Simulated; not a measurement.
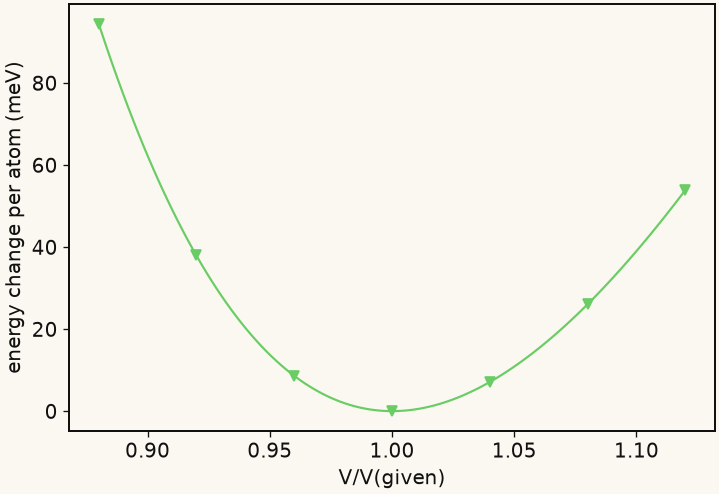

The picture above shows the energy change per atom against V/V(given) for Au, space group Fd-3m (No. 227).

Cell as given: a = 4.356 Å, b = 4.356 Å, c = 4.356 Å, α = 60.00°, β = 60.00°, γ = 60.00°; 2 atoms.

Computed with an electronic-structure code: plane-wave DFT, scalar-relativistic PAW made under PBE with cores redone for the functional, no dispersion; the given relaxed cell is scaled uniformly, energy at zero smearing counts from the unscaled cell, pressure at the given Fermi-Dirac smearing is positive in compression. Level: PBE, no spin polarisation.

wave cutoff 420 eV; smearing width 0.1 eV; k mesh 10×10×10.

V(given) is 29.22 Å³/atom.

This calculation gives: equilibrium volume 29.22 Å³/atom and bulk modulus 53.5 GPa.

Now the level changes from PBE to r2SCAN, each curve being scaled from that level's own relaxed cell. The second calculation uses wave cutoff 500 eV. How do these quantities change?

The equilibrium volume falls from 29.22 to 28.01 Å³/atom (−4.1 %) and the bulk modulus rises from 53.5 to 64.9 GPa (+21 %).

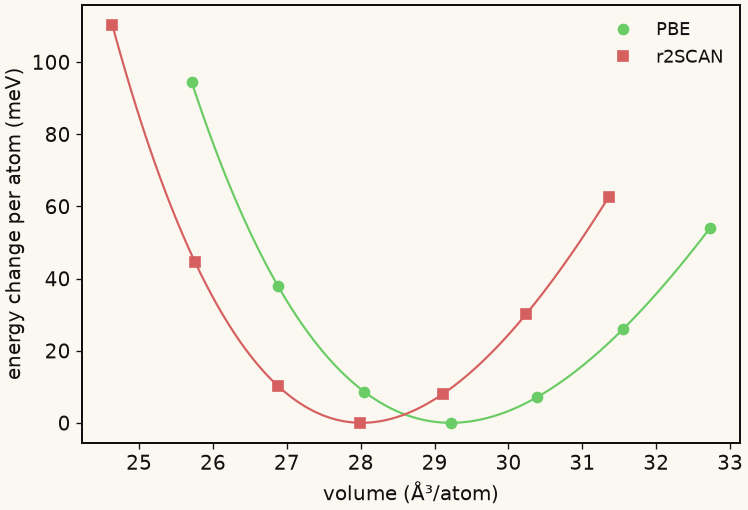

The two results together.

V0 and the bulk modulus come from third-order Birch–Murnaghan fits.

Wall-clock times with 2 atoms in the input: PBE equation of state (7 runs), 4 to 8.5 s each; r2SCAN equation of state (7 runs), 8 to 14 s each. They ran on one thread of Intel Xeon Platinum 8259CL (Skylake/Cascade Lake). The times give a sense of scale, and aren't a controlled comparison. The hosts were shared with other jobs. The program was a development build.
